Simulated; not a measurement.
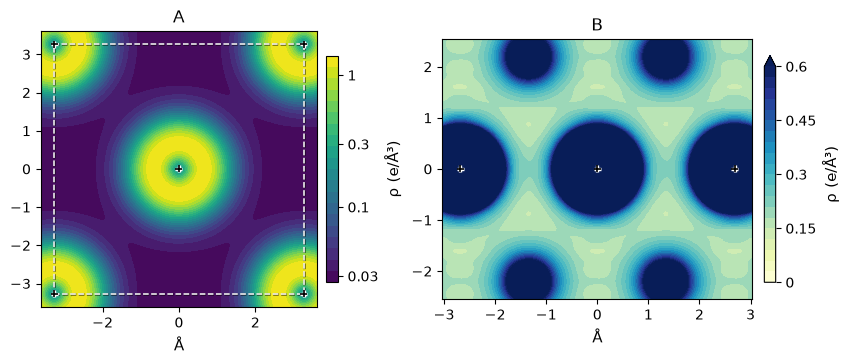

The valence charge density (pseudo) of 2 systems, each on a plane through atoms (crosses mark nuclei in the plane).

Theory: DFT, BLYP, plane waves (420 eV) with PAW, scalar-relativistic.

System 1: Cu, the (100) plane of the conventional cell. Space group P6₃/mmc; set up as Cu, beta-Sn type; a generated structure, not necessarily the stable one; changed on purpose from its base cell (volume × 1.08); computed pressure about −7 GPa in this cell; computed without spin polarisation.

```
Cu
1.0
    -1.48571    1.80468    1.32401
     1.80468   -1.48571    1.32401
     3.06589    3.06589   -0.73982
Cu
2
Cartesian
  1.9105 3.0073 0.7691
  1.4743 0.3776 1.1391
```

System 2: Ba, the (100) plane of the conventional cell. Space group Fm-3m; set up as Ba, fcc; a generated structure, not necessarily the stable one; changed on purpose from its base cell (volume × 1.04).

```
Ba
1.0
     6.53807    0.00000    0.00000
     0.00000    6.53807    0.00000
     0.00000    0.00000    6.53807
Ba
4
Direct
  0.00000 0.00000 0.00000
  0.50000 0.50000 0.00000
  0.50000 0.00000 0.50000
  0.00000 0.50000 0.50000
```

### Which map belongs to which system?

Panel A is system 2, Ba: the plane holds Ba. Ba–Ba (4.62 Å): the density is about 0.03 e/Å³ at the midpoint. Panel B is system 1, Cu: the plane holds Cu. Cu–Cu (2.69 Å): the density is about 0.22 e/Å³ at the midpoint.

Of two timed runs behind this (BLYP equation of state), the shorter took 1.9 s of wall time and the longer 11 s, on 2 threads of Arm Neoverse V1 or Arm Neoverse V2. The hosts were shared, so the times are rough. The program was a development build.
